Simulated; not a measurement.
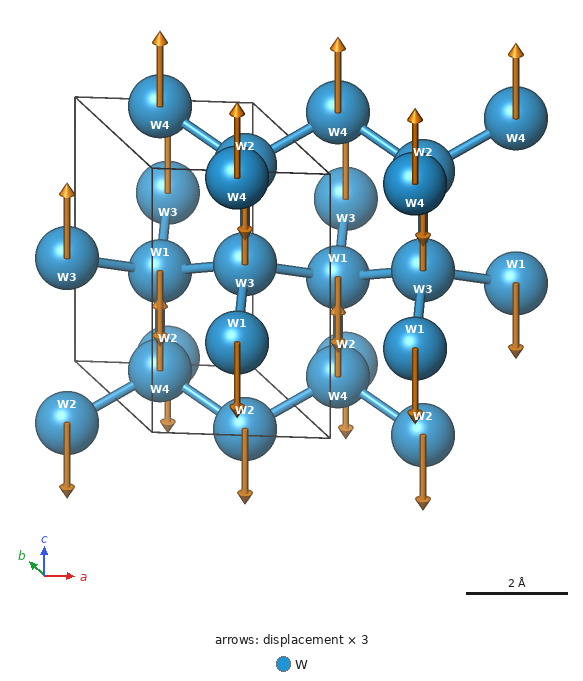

This is a relaxation of solid W (built on the lonsdaleite_194 type) (coarse preliminary run). The starting structure is drawn; orange arrows show the displacements (the part carried along by the change of the cell is left out), 3 times their true length.

Style: ball-and-stick. Shown: the cell of the calculation, repeated 2 × 1 × 1 with one cell outlined, from a free direction.

Case: lonsdaleite type (P6_3/mmc, No. 194).

Computed with an electronic-structure code, DFT PBEsol, scalar-relativistic, plane waves, PAW.

The input:
```yaml
crystal:
  lattice:
    - [3.5666650252, 0.0, 0.0]
    - [-1.7833325126, 3.0888225186, 0.0]
    - [0.0, 0.0, 5.8849972916]
  atoms:
    - { symbol: W, position: [0.3333333333, 0.6666666667, 0.4375] }
    - { symbol: W, position: [0.6666666667, 0.3333333333, 0.9375] }
    - { symbol: W, position: [0.6666666667, 0.3333333333, 0.5625] }
    - { symbol: W, position: [0.3333333333, 0.6666666667, 0.0625] }
basis:
  ecutwfc: 420
kpoints:
  mp_grid: { grid: [6, 6, 4] }
hamiltonian:
  xc: pbesol
scf:
  occupations: { method: gaussian, width: 0.1 }
  lower_state_search: "off"
output:
  forces: true
  stress: true
  eigenvalues: true
relax:
  adjacent_minimum: "off"
  f_tol: 0.04
  max_steps: 70
  cell: { stress_tol: 0.4 }
```

### Describe the change and its energy.

The largest moves relative to the cell, 0.56 Å, are those of W1, W2, W3 and W4. W3 goes along +c. The volume changes by +1.5 %, with a = b 3.567 → 2.751 Å (−22.9 %), c 5.885 → 10.036 Å (+70.5 %). Near-neighbour distances that change, for instance: W1–W1 3.567 → 2.751 Å, W1–W3 2.187 → 2.863 Å, W1–W4 2.207 → 2.635 Å. Bond angles that change, for instance: W3–W1–W3 109.3° → 57.4°, W3–W1–W4 109.7° → 146.3°. The space group stays P6_3/mmc (No. 194). After 23 accepted moves (28 points after the start) the energy has fallen by 3618 meV per atom. Largest force component: 1.9 eV/Å at the start, 0.0022 eV/Å at the end. The pressure goes from 104.70 to 0.04 GPa. The line search rejected the trial steps at points 11, 22 of the run, counted from 0. At 3 points the geometry stayed and the basis and grid were re-selected for the new cell (energy shift of 288 meV per atom at most each time).

Run time: the PBEsol cell relaxation behind this (4 atoms in its input) took 85 s (wall time) on one thread (processor not recorded). The program was a development build.
